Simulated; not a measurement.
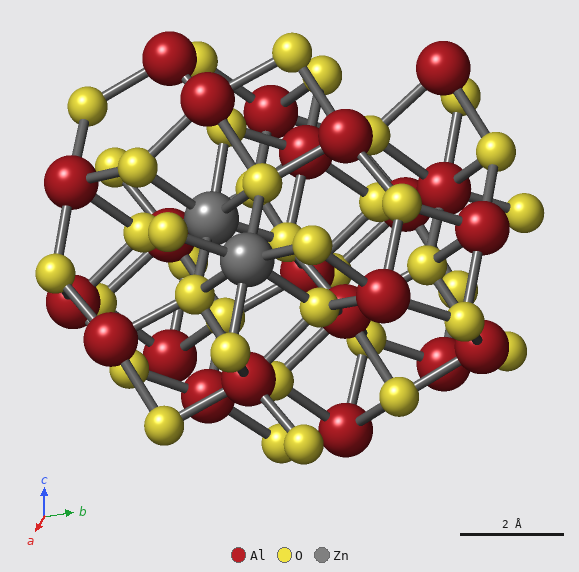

This is the input geometry for a relaxation of a defect cell of composition Al46O72Zn2. The picture is a ball-and-stick view of the atoms within 5.0 Å of the atom that moves most (axes of the cell of the calculation (origin shifted)), seen from a free direction.

All numbers below come from DFT, PBEsol, PAW, plane waves.

Set-up: plane-wave cutoff 420 eV; k-point mesh 1 × 1 × 1; mesh shifted by (0.25, 0.25, 0.25); no spin polarisation; atoms relaxed in a fixed cell; force threshold 0.03 eV/Å; at most 80 steps.

```xyz
120
Lattice="9.5479 0.0000 0.0000 -4.7739 8.2687 0.0000 0.0000 0.0000 13.0136" Properties=species:S:1:pos:R:3 pbc="T T T"
Al    2.3458    1.3624    2.4358
Al   -0.0093    5.5017    2.4032
Al    7.1540    1.3541    2.3853
Al    4.7704    5.5238    2.4011
Al    0.0449    2.7524    0.2241
Al   -2.3610    6.9052    0.2578
Al    4.7729    2.7659    0.2558
Al    2.4202    6.8991    0.2321
Al   -2.3963    6.8980    4.0885
Al    4.7463    2.7966    4.0795
Al    2.3940    6.8778    4.1022
Al    0.0162    2.7309    6.7351
Al   -2.3991    6.8832    6.7444
Al    4.7855    2.7479    6.7337
Al    2.3943    6.9083    6.7447
Al   -4.7512    8.2461    4.5661
Al    7.1590    4.1147    4.5558
Al    4.7704    0.0087    4.5859
Al    9.5207    0.0031    1.9195
Al    7.1385    4.1362    1.9259
Al    4.7752    0.0008    1.9738
Al    2.3490    4.1452    1.9117
Al    9.5214    0.0176    8.4201
Al    7.1354    4.1527    8.4172
Al   -0.0115    8.2639    8.4482
Al    2.4037    4.1498    8.4108
Al    4.7673    8.2586   11.1159
Al    7.1523    4.0747   11.0812
Al    0.0033    8.2536   11.0955
Al    2.3849    4.1511   11.0849
Al    2.3798    1.3793    8.8981
Al   -0.0049    5.5014    8.9342
Al    7.1677    1.3953    8.9027
Al    4.7798    5.4760    8.9324
Al    2.4054    1.3950    6.2516
Al   -0.0166    5.5086    6.2580
Al    7.1673    1.3583    6.2746
Al    4.7695    5.5069    6.2965
Al    2.3792    1.3859   12.7566
Al   -0.0428    5.5070   12.7918
Al    7.1845    1.3702   12.7458
Al    4.8007    5.5400   12.7767
Al    0.0157    2.7511   10.6129
Al   -2.4005    6.8952   10.6293
Al    4.7829    2.7496   10.5882
Al    2.3902    6.8784   10.6046
O     1.4722    0.0235    3.2863
O    -0.9271    4.1041    3.2975
O     6.2574    0.0241    3.2639
O     3.8494    4.1569    3.2398
O     3.1274    0.0950    1.0740
O     0.7238    4.2477    1.0851
O     7.9013    0.0761    1.1090
O     5.4937    4.2235    1.0956
O    -0.7104    1.2508    3.2626
O    -3.1030    5.4104    3.2666
O     4.0269    1.2692    3.2425
O     1.5961    5.3931    3.2713
O     1.6589    2.8862    3.2717
O    -0.7254    6.9795    3.2487
O     6.3978    2.9017    3.2266
O     4.0180    7.0384    3.2442
O     0.9331    1.3790    1.0957
O    -1.5056    5.5563    1.0764
O     5.7496    1.3752    1.1044
O     3.2877    5.4971    1.1077
O     1.6507    0.0866    7.5944
O    -0.7445    4.2480    7.5740
O     6.4331    0.1517    7.5861
O     4.0369    4.2115    7.5893
O     0.7325    1.4988    5.4356
O    -1.6773    5.5921    5.4633
O     5.5103    1.5115    5.4160
O     3.1171    5.6282    5.4209
O    -1.4455    2.7445    5.4055
O    -3.8600    6.8670    5.4043
O     3.3195    2.7608    5.4532
O     0.9359    6.8877    5.4176
O    -0.7152    1.5371   11.9363
O    -3.1182    5.6464   11.9401
O     4.0761    1.4677   11.9581
O     1.6687    5.6286   11.9489
O     7.8629    2.8816    9.7825
O    -4.0332    7.0281    9.6995
O     3.0606    2.8506    9.7672
O     0.7348    7.0179    9.7512
O     3.1211    2.6366    1.0819
O     0.7486    6.7873    1.0616
O     7.8931    2.6655    1.1006
O     5.5072    6.7696    1.0329
O     3.8680    1.3858    7.5843
O     1.4643    5.5006    7.5657
O     8.6297    1.4032    7.5915
O     6.2254    5.5542    7.5734
O     1.6790    2.6524    7.5795
O    -0.7434    6.7817    7.6109
O     6.4595    2.6322    7.5701
O     4.0489    6.7659    7.5757
O     0.7019    4.0088    5.3897
O    -1.6734    8.1310    5.4181
O     5.4976    4.0220    5.4104
O     3.1439    8.1592    5.4108
O     1.4540    2.7481   11.9003
O    -0.9509    6.8837   11.9513
O     6.2220    2.7337   11.9532
O     3.8470    6.8888   11.9078
O     3.2994    0.0074    9.7448
O     0.9024    4.1221    9.7602
O     8.0536    0.0047    9.7802
O     5.7364    4.1476    9.7486
O     0.7278    1.2870    9.7876
O    -1.6364    5.4355    9.7497
O     5.4845    1.2469    9.7471
O     3.1291    5.3867    9.7441
O    -0.7695    4.0265   11.9570
O    -3.1327    8.1417   11.9086
O     4.0450    4.0062   11.9232
O     1.6415    8.1422   11.9238
Zn   -0.0320    2.7982    4.0972
Zn    2.4261    4.1377    4.5735
```

### What does the optimiser find from here?

Over 5 geometry steps the energy falls by 2.495 eV per cell of the calculation. The largest force component goes from 3.3 to 0.027 eV/Å. The atom that moves furthest is O48 (0.18 Å along [0 3 −1]). Largest moves by element: O 0.18 Å, Zn 0.10 Å, Al 0.08 Å. The cell doesn't change. Among the contacts that change: O75–Zn119 1.927 → 2.129 Å, O50–Zn120 1.951 → 2.129 Å, O48–Zn119 1.774 → 1.945 Å, O99–Zn119 1.917 → 2.072 Å. Among the angles between lasting bonds that change: O58–Zn120–O77 167.3° → 158.7°, O48–Al17–O75 84.8° → 93.1°, O59–Zn120–O74 164.7° → 157.5°.

Step by step:

```json
{"step": "0", "E − E(0), meV/atom": "0.00", "largest force component, eV/Å": "3.3354"}
{"step": "1", "E − E(0), meV/atom": "-13.19", "largest force component, eV/Å": "1.8556"}
{"step": "2", "E − E(0), meV/atom": "-20.43", "largest force component, eV/Å": "0.2433"}
{"step": "3", "E − E(0), meV/atom": "-20.71", "largest force component, eV/Å": "0.1486"}
{"step": "4", "E − E(0), meV/atom": "-20.79", "largest force component, eV/Å": "0.0271"}
{"step": "5", "E − E(0), meV/atom": "-20.79", "largest force component, eV/Å": "0.0273"}
```

The end point in the same view:

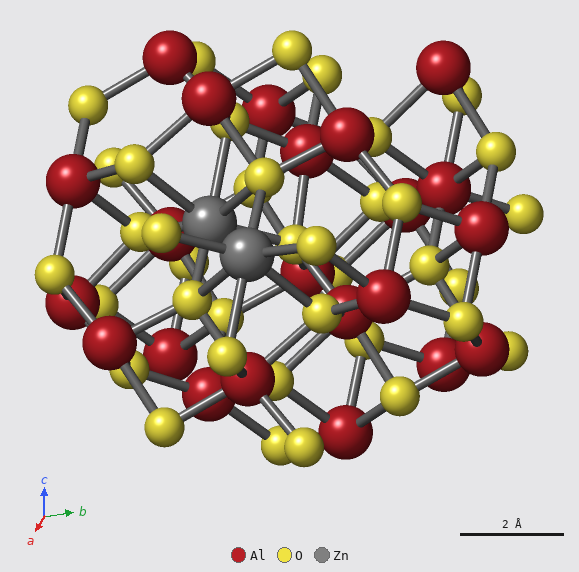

Run time: the PBEsol relaxation behind this (120 atoms in its input) took 6.1 s of wall time on one NVIDIA GB200 GPU, with 8 threads of Arm Neoverse V2. Command: `dft run in.yaml --threads 8 --pin off --max-ram 118750MiB --runs-dir r --events-out ev --progress --plain --backend cuda --devices 0, --max-vram 170GiB`. The host was shared with other jobs. The program was a development build.
